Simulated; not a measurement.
Al3Cu2: geometry relaxation (part 1 of 2)

System: Al3Cu2 (P-3m1, 5 atoms in the cell).
Method: DFT PBE, scalar-relativistic, plane waves, PAW, no spin polarisation.

The structure was made by a generator, so it may or may not be a known phase. Figures and captions count atoms from 1; the log counts them from 0 in places.

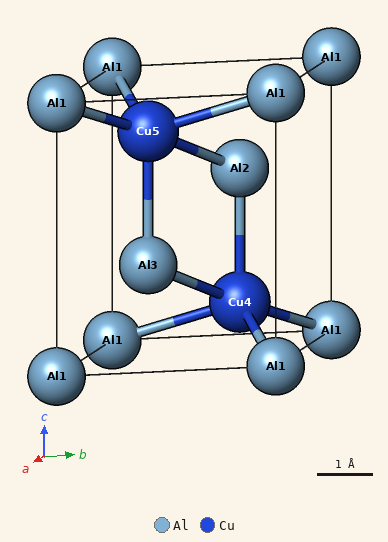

Fig. 1: The input geometry (ball-and-stick view of the cell of the calculation, seen slightly off an axis; atoms are numbered from 1 in the order of the input). Near neighbours in the crystal (not all of them lie inside the picture): Al has 6 Cu at 2.52 Å; Al has 5 Cu at 2.46 to 2.58 Å; Cu has 8 Al at 2.46 to 2.58 Å.

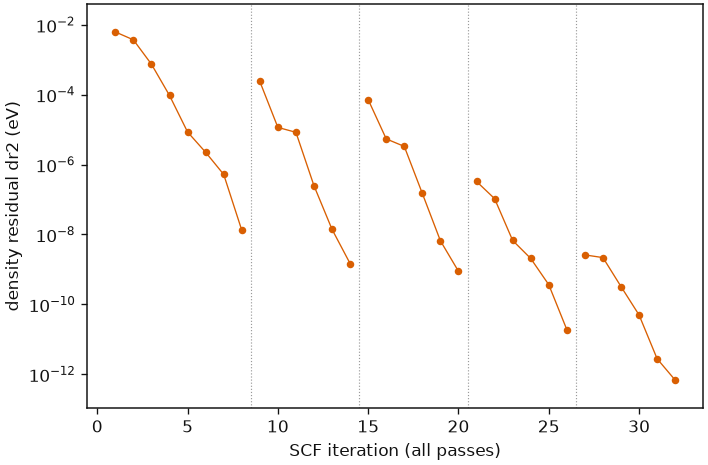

Fig. 2: Convergence of the self-consistent field: density residual dr2 against the SCF iteration. The dotted lines part the SCF passes of the relaxation: geometry steps, rejected trials and re-solves on a re-selected basis. The 5 passes take 6 to 8 iterations each, 32 in all.

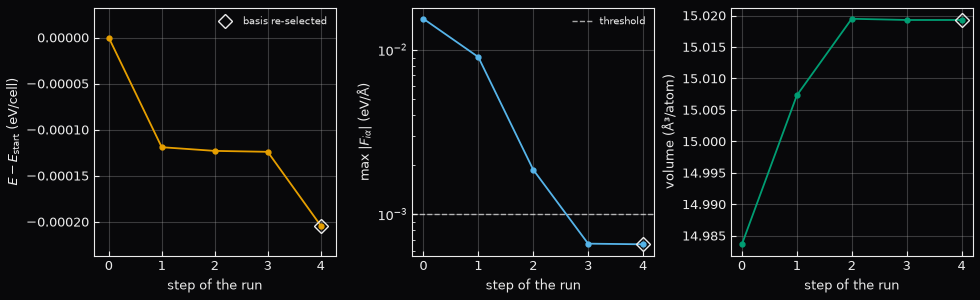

Fig. 3: Progress of the relaxation, step by step (the first geometry is step 0 here and step 1 in the log). The atoms keep their places relative to the cell (all moves are under 0.005 Å). Cell: a = b 4.143 → 4.145 Å (0.0 %), c 5.040 → 5.047 Å (+0.1 %). Volume +0.2 %. Among the contacts that change: Al2–Cu4 2.465 → 2.469 Å. The space group stays P-3m1 (No. 164). The energy falls by 0.1 meV per cell of the calculation in 3 geometry steps. Largest force component: 0.015 eV/Å at the start, 0.00066 eV/Å at the end. Pressure: 0.24 GPa at the start and 0.00 GPa at the end. A last SCF at the same geometry on a re-selected plane-wave basis shifts the energy by −0.1 meV per cell of the calculation. (Atoms are counted from 1 in the order of the input.)

These pictures come from the run below.

## Input
```yaml
crystal:
  lattice:
    - [4.1429942828, 0.0, 0.0]
    - [-2.0714971414, 3.5879382967, 0.0]
    - [0.0, 0.0, 5.0399715879]
  atoms:
    - { symbol: Al, position: [0.0, 0.0, 0.0] }
    - { symbol: Al, position: [0.3333333333, 0.6666666667, 0.6487161561] }
    - { symbol: Al, position: [0.6666666667, 0.3333333333, 0.3512838439] }
    - { symbol: Cu, position: [0.3333333333, 0.6666666667, 0.159666312] }
    - { symbol: Cu, position: [0.6666666667, 0.3333333333, 0.840333688] }
basis:
  ecutwfc: 420
kpoints:
  mp_grid: { grid: [12, 12, 8] }
hamiltonian:
  xc: pbe
scf:
  occupations: { method: fermi_dirac, width: 0.15 }
output:
  forces: true
  stress: true
  eigenvalues: true
relax:
  adjacent_minimum: "off"
  f_tol: 0.001
  max_steps: 60
  cell: { stress_tol: 0.01 }
```

Launched with:
```bash
dft run input.yaml --threads 1 --pin off --max-ram 2560MiB --backend cpu --events-out ev --progress --plain --runs-dir out
```

## The program's output
```
band count auto-derived: 30 (N_el = 47.0; filled up to band 24; 29 by the electrons, moments and atoms)
Engine: dft, aarch64-unknown-linux-gnu
Pseudopotentials: kind: paw
Pseudopotential: Al, paw, valence charge 3, recommended cutoff 420 eV (normal), Al.paw
Pseudopotential: Cu, paw, valence charge 19, recommended cutoff 420 eV (normal), Cu.paw
Functional definition: PBE
  parameter kappa = 0.804
  parameter beta = 0.06672455060314922
  exchange = pbe_x(kappa = kappa, mu = beta*pi^2/3)
  correlation = pbe_c(beta = beta)
Crystal: 5 atoms, lattice volume = 74.918 Å³
Basis set: ecut = 420 eV, 1433 PW (Γ), exchange–correlation on 60×60×72 points (8 copies of the dense FFT grid, shifted against one another)
Bands: 30, of which v1, the nominal top of the filled ones, is band 24 counted from 1 (23 counted from 0)
Symmetry: 12 space group operations
Space group: P-3m1 (ITA 164), of the structure as read, at distance tolerance 4.2e-5 Å
k-points: 131 of 1152
Non-local potential: Al, projectors of the file, l = 0: 2, l = 1: 2, l = 2: 1
Non-local potential: Cu, projectors of the file, l = 0: 3, l = 1: 2, l = 2: 3, l = 3: 1
PAW form: soft (Blöchl's): semilocal exchange-correlation on the pseudo side does not see the compensation charge
PAW one-centre angular grid: Al, 110 points (default); XC on 64 Gauss nodes
PAW one-centre angular grid: Cu, 590 points (default); XC on 64 Gauss nodes
Initial density: superposition of atomic densities (neutral atoms: chi_scale 0, normalization atom), corrected by the library's trained network
Initial wavefunctions: pseudopotential atomic-orbital guess
Functional: x = pbe(κ = 0.804, μ = 0.2195149727645171), c = pbe(β = 0.06672455060314922)
SCF iter   1: F=—  HF=-14863.725410 eV  |F-HF|=—  |Δ(HF+E_count)|=         —  Δρ=2.00e-3  dr2=6.26e-3  ethr=1.77e-3  ⟨swp⟩=6.4  Hψ=17554  notcnv=0
preconditioner: auto → Kerker (q_TF=auto, 2.524 Å⁻¹)  [metal: Δε(μ)=0.015 eV  Ē_g=7.858 eV  σ=0.150 eV  W_gap=0.03  n_scr=22 (ndim 8)  ℏωp=23.9 eV  f_vac=0.001  D(μ)=1.35/eV (n_scr^D=8)]
SCF iter   2: F=—  HF=-14863.724856 eV  |F-HF|=—  |Δ(HF+E_count)|=   5.54e-4  Δρ=1.45e-3  dr2=3.72e-3  ethr=1.33e-5  ⟨swp⟩=1.8  Hψ=5289  notcnv=0
SCF iter   3: F=—  HF=-14863.724244 eV  |F-HF|=—  |Δ(HF+E_count)|=   6.11e-4  Δρ=1.27e-3  dr2=7.46e-4  ethr=7.91e-6  ⟨swp⟩=2.5  Hψ=5713  notcnv=0
SCF iter   4: F=—  HF=-14863.724090 eV  |F-HF|=—  |Δ(HF+E_count)|=   1.54e-4  Δρ=2.65e-4  dr2=9.52e-5  ethr=1.59e-6  ⟨swp⟩=2.0  Hψ=5260  notcnv=0
SCF iter   5: F=—  HF=-14863.724090 eV  |F-HF|=—  |Δ(HF+E_count)|=   1.76e-7  Δρ=9.39e-5  dr2=8.57e-6  ethr=2.02e-7  ⟨swp⟩=2.1  Hψ=5744  notcnv=0
SCF iter   6: F=—  HF=-14863.724094 eV  |F-HF|=—  |Δ(HF+E_count)|=   4.16e-6  Δρ=5.73e-5  dr2=2.25e-6  ethr=1.82e-8  ⟨swp⟩=2.0  Hψ=5839  notcnv=0
SCF iter   7: F=—  HF=-14863.724095 eV  |F-HF|=—  |Δ(HF+E_count)|=   9.18e-7  Δρ=3.26e-5  dr2=5.23e-7  ethr=4.79e-9  ⟨swp⟩=2.0  Hψ=5875  notcnv=0
SCF iter   8: F=-14863.724095 eV  HF=-14863.724095 eV  |F-HF|=2.14e-9  |Δ(HF+E_count)|=   9.75e-8  Δρ=5.07e-6  dr2=1.33e-8  ethr=2.13e-10  ⟨swp⟩=3.1  Hψ=14739  notcnv=0
SCF 1 converged in 8 iterations: F = -14863.724095 eV  dr2 = 1.33e-8
  greatest PAW one-centre occupation: 1.000 electrons in one spin orbital (limit 2), on the Cu atom at site 4 (counted from 0), in its partial waves of l = 0
relax step   1: F+E_penalty+E_count = -14863.72409478 eV  Δ(F+E_penalty+E_count) = +0.000e0 eV  max|allowed force component| = 1.548e-2 eV/Å  Δτ_max = 0.0000 Å  P = +0.245 GPa  Ω = 74.918 Å³  (8 SCF iters, dr2 threshold 1.00e-7 eV, accepted)
Crystal: 5 atoms, lattice volume = 75.037 Å³
Initial density: handed on by an earlier stage of this run
Initial wavefunctions: those handed on with the density
iter 1 solved again at ethr=5.01e-7 eV; its pass at ethr=3.10e-3 eV (dr2=2.36e-4 eV) is discarded
SCF iter   1: F=—  HF=-14863.724267 eV  |F-HF|=—  |Δ(HF+E_count)|=         —  Δρ=6.52e-4  dr2=2.40e-4  ethr=5.01e-7  ⟨swp⟩=1.1  Hψ=15557  notcnv=0
preconditioner: auto → Kerker (q_TF=auto, 2.524 Å⁻¹)  [metal: Δε(μ)=0.019 eV  Ē_g=7.867 eV  σ=0.150 eV  W_gap=0.03  n_scr=22 (ndim 8)  ℏωp=23.9 eV  f_vac=0.000  D(μ)=1.36/eV (n_scr^D=8)]
SCF iter   2: F=—  HF=-14863.724221 eV  |F-HF|=—  |Δ(HF+E_count)|=   4.51e-5  Δρ=1.23e-4  dr2=1.16e-5  ethr=5.01e-7  ⟨swp⟩=2.1  Hψ=4964  notcnv=0
SCF iter   3: F=—  HF=-14863.724216 eV  |F-HF|=—  |Δ(HF+E_count)|=   5.84e-6  Δρ=9.92e-5  dr2=8.39e-6  ethr=2.48e-8  ⟨swp⟩=2.0  Hψ=5397  notcnv=0
iter 4 did not close the SCF: its close was put off for the readings that it lacked (scf_convergence_deferred on its scf_iter line)
SCF iter   4: F=-14863.724214 eV  HF=-14863.724214 eV  |F-HF|=4.11e-8  |Δ(HF+E_count)|=   1.48e-6  Δρ=2.11e-5  dr2=2.48e-7  ethr=1.78e-8  ⟨swp⟩=2.7  Hψ=5970  notcnv=0
iter 5 did not close the SCF: its close was put off for the readings that it lacked (scf_convergence_deferred on its scf_iter line)
SCF iter   5: F=-14863.724214 eV  HF=-14863.724214 eV  |F-HF|=2.33e-9  |Δ(HF+E_count)|=   1.77e-7  Δρ=3.52e-6  dr2=1.40e-8  ethr=5.28e-10  ⟨swp⟩=2.0  Hψ=5701  notcnv=0
SCF iter   6: F=-14863.724214 eV  HF=-14863.724214 eV  |F-HF|=4.97e-10  |Δ(HF+E_count)|=   2.62e-9  Δρ=9.73e-7  dr2=1.47e-9  ethr=2.97e-11  ⟨swp⟩=1.9  Hψ=11170  notcnv=0
SCF 2 converged in 6 iterations: F = -14863.724214 eV  dr2 = 1.47e-9
relax step   2: F+E_penalty+E_count = -14863.72421434 eV  Δ(F+E_penalty+E_count) = -1.196e-4 eV  max|allowed force component| = 9.060e-3 eV/Å  Δτ_max = 0.0009 Å  P = +0.081 GPa  Ω = 75.037 Å³  energy of the carried Pulay correction = -5.055e-5 eV  (6 SCF iters, dr2 threshold 3.66e-7 eV, accepted)
Crystal: 5 atoms, lattice volume = 75.097 Å³
iter 1 solved again at ethr=1.51e-7 eV; its pass at ethr=3.10e-3 eV (dr2=7.10e-5 eV) is discarded
SCF iter   1: F=—  HF=-14863.724242 eV  |F-HF|=—  |Δ(HF+E_count)|=         —  Δρ=3.60e-4  dr2=7.25e-5  ethr=1.51e-7  ⟨swp⟩=2.1  Hψ=16953  notcnv=0
preconditioner: auto → Kerker (q_TF=auto, 2.523 Å⁻¹)  [metal: Δε(μ)=0.020 eV  Ē_g=7.860 eV  σ=0.150 eV  W_gap=0.03  n_scr=22 (ndim 8)  ℏωp=23.9 eV  f_vac=0.000  D(μ)=1.36/eV (n_scr^D=8)]
SCF iter   2: F=—  HF=-14863.724229 eV  |F-HF|=—  |Δ(HF+E_count)|=   1.34e-5  Δρ=9.15e-5  dr2=5.44e-6  ethr=1.51e-7  ⟨swp⟩=2.2  Hψ=5080  notcnv=0
SCF iter   3: F=—  HF=-14863.724219 eV  |F-HF|=—  |Δ(HF+E_count)|=   9.96e-6  Δρ=6.37e-5  dr2=3.31e-6  ethr=1.16e-8  ⟨swp⟩=2.2  Hψ=5873  notcnv=0
SCF iter   4: F=—  HF=-14863.724218 eV  |F-HF|=—  |Δ(HF+E_count)|=   5.85e-7  Δρ=1.30e-5  dr2=1.49e-7  ethr=7.04e-9  ⟨swp⟩=2.7  Hψ=5976  notcnv=0
iter 5 did not close the SCF: its close was put off for the readings that it lacked (scf_convergence_deferred on its scf_iter line)
SCF iter   5: F=-14863.724218 eV  HF=-14863.724218 eV  |F-HF|=1.29e-9  |Δ(HF+E_count)|=   2.54e-8  Δρ=2.45e-6  dr2=6.59e-9  ethr=3.16e-10  ⟨swp⟩=2.0  Hψ=5666  notcnv=0
SCF iter   6: F=-14863.724218 eV  HF=-14863.724218 eV  |F-HF|=6.33e-10  |Δ(HF+E_count)|=   2.13e-9  Δρ=6.52e-7  dr2=8.84e-10  ethr=1.40e-11  ⟨swp⟩=2.0  Hψ=12769  notcnv=0
SCF 3 converged in 6 iterations: F = -14863.724218 eV  dr2 = 8.84e-10
relax step   3: F+E_penalty+E_count = -14863.72421800 eV  Δ(F+E_penalty+E_count) = -3.659e-6 eV  max|allowed force component| = 1.871e-3 eV/Å  Δτ_max = 0.0009 Å  P = -0.003 GPa  Ω = 75.097 Å³  energy of the carried Pulay correction = -7.654e-5 eV  (6 SCF iters, dr2 threshold 4.80e-8 eV, accepted)
Crystal: 5 atoms, lattice volume = 75.096 Å³
iter 1 solved again at ethr=6.89e-10 eV; its pass at ethr=3.10e-3 eV (dr2=3.24e-7 eV) is discarded
```

Time and hardware: the PBE cell relaxation behind this (5 atoms in its input) took 68 s of wall time on one thread of Arm Neoverse V2, with a peak memory of 0.5 GiB. The host was shared, and the program was a development build.
